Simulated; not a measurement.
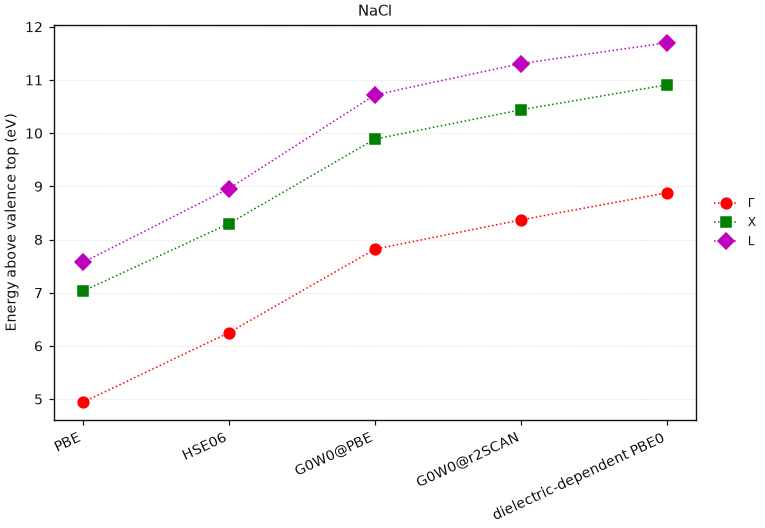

Lowest conduction level at each named k point, counted from the valence-band top at Γ, by several methods on one cell of zincblende NaCl, space group F-43m, 2 atoms in the primitive cell, relaxed with r2SCAN; cubic a = 6.175 Å. All runs are without spin-orbit coupling and carry no moments.

Q: Does G0W0@PBE shift these levels rigidly from PBE?

A: The shifts are +2.88 eV at Γ, +2.86 eV at X and +3.15 eV at L: a spread of 0.29 eV on a mean of 2.96 eV, so one shift describes them only roughly.

Q: How do the methods rank at Γ?

A: From low to high: PBE 4.94, HSE06 6.25, G0W0@PBE 7.82, G0W0@r2SCAN 8.37, dielectric-dependent PBE0 8.88 eV.

Q: Do the methods agree on which of these conduction levels is lowest?

A: Yes: all put it at Γ.

| method | program | Γ (eV) | X (eV) | L (eV) |
| --- | --- | --- | --- | --- |
| PBE | unnamed code | 4.94 | 7.03 | 7.57 |
| HSE06 | unnamed code | 6.25 | 8.30 | 8.96 |
| G0W0@PBE | unnamed code | 7.82 | 9.89 | 10.72 |
| G0W0@r2SCAN | unnamed code | 8.37 | 10.44 | 11.31 |
| dielectric-dependent PBE0 | unnamed code | 8.88 | 10.91 | 11.70 |

Settings. PBE: built-in PAW set, 8×8×8 k mesh, 420 eV cutoff, Fermi-Dirac smearing of 0.02 eV. HSE06: built-in PAW set, 6×6×6 k mesh, 420 eV cutoff, fixed occupations. G0W0@PBE: PBE, built-in PAW set, 6×6×6 k mesh, 420 eV cutoff, fixed occupations, G0W0 with empty bands 133, screening cutoff 100 eV and frequency treatment contour deformation. G0W0@r2SCAN: r2SCAN, built-in PAW set, 6×6×6 k mesh, 500 eV cutoff, fixed occupations, G0W0 with empty bands 322, screening cutoff 180 eV and frequency treatment contour deformation. dielectric-dependent PBE0: built-in PAW set, 6×6×6 k mesh, 420 eV cutoff, fixed occupations.

These are five of the 13 methods that were run on this cell. The usual form of NaCl is rocksalt. HSE06, G0W0@r2SCAN and dielectric-dependent PBE0: the PAW data sets were made with another functional. LDA, GGA and most meta-GGA functionals understate gaps. The GW runs differ in bands or cutoffs. The GW values are at finite bands, cutoffs and mesh, short of the basis limit.

Cost: 5 timed runs behind this (inputs of 2 atoms) took 2.2 to 69 s of wall time each (median 36 s), on 2 threads of AMD EPYC 7R13 (Zen 3) or Arm Neoverse V1 (where recorded), plus one NVIDIA H100 GPU for 2 of the runs. For example: PBE single point, 2.2 s on 2 threads; HSE06 single point, 69 s on 2 threads. This isn't a like-for-like benchmark. Some hosts were shared with other jobs. The program was a development build.
